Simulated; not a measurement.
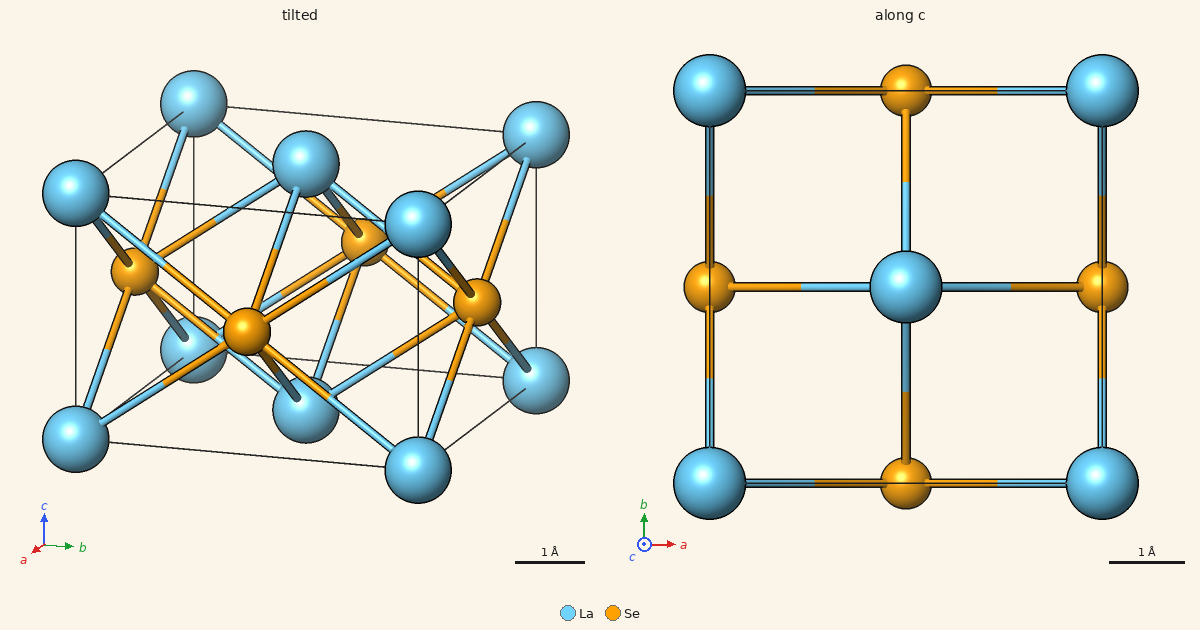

An orthographic ball-and-stick view of the structure, slightly off an axis and along the c axis. Lines trace the edges of the unit cell.

LaSe, a = 5.261 Å, b = 5.261 Å, c = 3.701 Å, α = 90.00°, β = 90.00°, γ = 90.00°. Strictly the space group is P4/mmm (No. 123, within 0.01 Å). It is a distorted form of a primitive cubic structure, space group Pm-3m (No. 221) within 0.25 Å: caesium chloride (CsCl, B2) type. The structure was taken from a structure type filled with these elements by a generator (whether the compound takes this form wasn't checked). Earlier steps of the study, as a rule a relaxation of our own, may have changed the cell and positions, so they can lie some per cent off the listed ones. It was the input of a calculation with the program.

This one geometry was computed with an electronic-structure code (DFT, plane waves, PAW) at four levels of theory: PBE with spin-orbit coupling, PBEsol, r2SCAN and LDA.

Question: Which level gives the highest pressure at this volume, and what does that say about its equilibrium volume?

Answer: Highest: PBE with spin-orbit coupling (0.0 GPa) and r2SCAN (0.1 GPa), which points to the largest equilibrium volume. Lowest, with the smallest volume: LDA (-5.3 GPa). Levels within 0.5 GPa of each other can't be told apart.

Question: How does the band gap change with the level of theory?

Answer: All levels give a metal.

Question: Collect the results in a table.

Answer:
| level | cutoff (eV) | k-mesh of the run's cell | gap (eV) | pressure (GPa) |
| --- | --- | --- | --- | --- |
| PBE with spin-orbit coupling | 420 | 6×6×10 | metal | 0.0 |
| PBEsol | 420 | 6×6×10 | metal | -3.5 |
| r2SCAN | 500 | 6×6×10 | metal | 0.1 |
| LDA | 420 | 6×6×10 | metal | -5.3 |

Gaps are taken on the k-mesh, the band path or extra points of each run.

Wall times with 4 atoms in the input: LDA single point, 8 s; PBEsol single point, 8.1 s; r2SCAN single point, 21 s; PBE single point with spin-orbit coupling, 87 s. They ran on 2 threads of Arm Neoverse V1. Launch command: `dft run input.yaml --threads 2 --pin off --max-ram 2662MiB --backend cpu --events-out ev --progress --plain --runs-dir out`. Each time covers all that its run computed. The hosts were shared with other jobs. The program was a development build.
